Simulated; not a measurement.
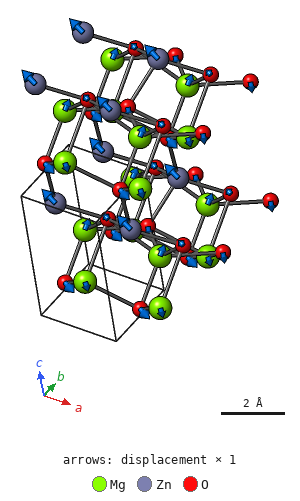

This is a relaxation of crystalline Mg2ZnO3 (built on the Ca2ZnGa3-8 type type). The starting structure is drawn; blue arrows show the displacements (the part carried along by the change of the cell is left out), at their true length.

The picture is a ball-and-stick view of the cell of the calculation, reduced to other axes, repeated 2 × 2 × 2 with one cell outlined, seen slightly off an axis. Lengths and directions refer to the drawn axes.

Case: shaken.

These are results of DFT, PBEsol, plane waves, PAW, not measurements. (plane-wave cutoff 420 eV; k-point mesh 6 × 6 × 4; occupations fermi dirac; smearing width 0.05 eV; no spin polarisation; cell and atoms relaxed; force threshold 0.01 eV/Å; at most 120 steps)

Q: What did the optimiser do to the structure, and how much energy did it gain?

A: The largest move relative to the cell is that of the Zn atom, 0.68 Å roughly along [−3 1 2]. Largest moves by element: Zn 0.68 Å, O 0.55 Å, Mg 0.42 Å. The volume changes by −16.6 %, with a 2.878 → 2.997 Å (+4.1 %), b 5.168 → 5.179 Å (+0.2 %), c 5.259 → 5.179 Å (−1.5 %), α 114.4° → 131.8°, β 90.0° → 73.2°, γ 105.3° → 106.8°. Among the contacts that change: O–Zn 4.001 → 2.114 Å, Mg–O 3.889 → 2.115 Å, Mg–O 3.528 → 2.115 Å, O–Zn 3.459 → 2.139 Å. New near contacts form: Mg–O (3.53 → 2.11 Å), Mg–O (3.89 → 2.11 Å), O–Zn (3.46 → 2.14 Å), O–Zn (4.00 → 2.11 Å). Among the angles between lasting bonds that change: O–Zn–O 119.3° → 180.0°, Mg–O–Zn 129.8° → 179.0°, Mg–O–Zn 132.5° → 90.1°. The space group (tolerance 0.01 Å) goes from P1 (No. 1) to Immm (No. 71). The energy falls by 347 meV per atom in 24 accepted moves (28 points after the start). The largest force component goes from 3 to 0.00017 eV/Å. Pressure: 9.89 GPa at the start and 0.00 GPa at the end. The line search rejected the trial step at point 10 of the run, counted from 0. The SCF was repeated 3 times at an unchanged geometry on a basis and grid sized afresh for the cell, which shifted the energy by 9.4 meV per atom at most. The run took 3.4 min on 2 threads of Arm Neoverse V1, on a shared host, peak memory 0.47 GiB.
